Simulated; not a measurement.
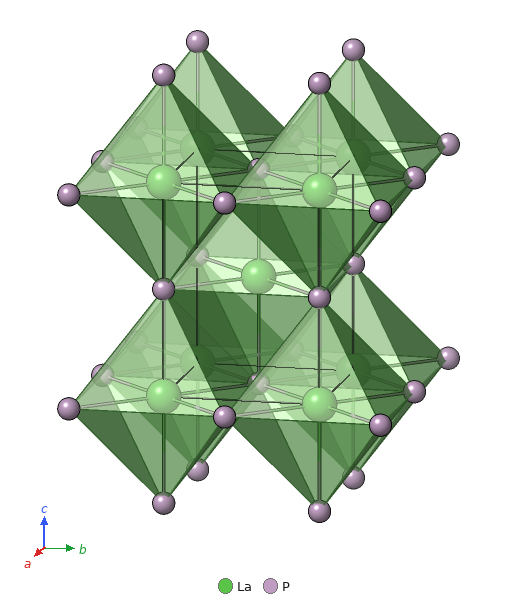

An orthographic polyhedral view of the structure, slightly off an axis. Thin lines show the conventional unit cell, with boundary atoms drawn in all their periodic places. A few atoms beyond the faces are included.

LaP, space group Immm (No. 71), a = 4.17 Å, b = 4.42 Å, c = 6.07 Å, α = 90.00°, β = 90.00°, γ = 90.00°.

Level of theory: DFT, r2SCAN, plane waves, PAW. Settings were plane-wave cutoff 500 eV, k-points about 0.23 Å⁻¹ apart, Fermi-Dirac smearing of 0.02 eV, no spin polarisation.

Question: Classify it as metallic or gapped, with the value.

Answer: No gap: in this calculation bands cross the Fermi level.

Question: What is the pressure at this volume?

Answer: The computed pressure is -0.1 GPa, close to zero. The stress isn't hydrostatic: its largest component is 2.2 GPa in size.

Origin of the cell: a structure type filled with these elements by a generator (whether the compound takes this form wasn't checked). The cell was then strained or its atoms displaced on purpose. It went into a calculation with the program.

Timing: the r2SCAN single point behind this (2 atoms in its input) took 2.5 s of wall time on 4 threads of Intel Xeon Platinum 8488C (Sapphire Rapids). Launch command: `dft run input.yaml --threads 4 --pin off --max-ram 3686MiB --backend cpu --events-out ev --progress --plain --runs-dir out`. The host was shared with other jobs. The program was a development build.
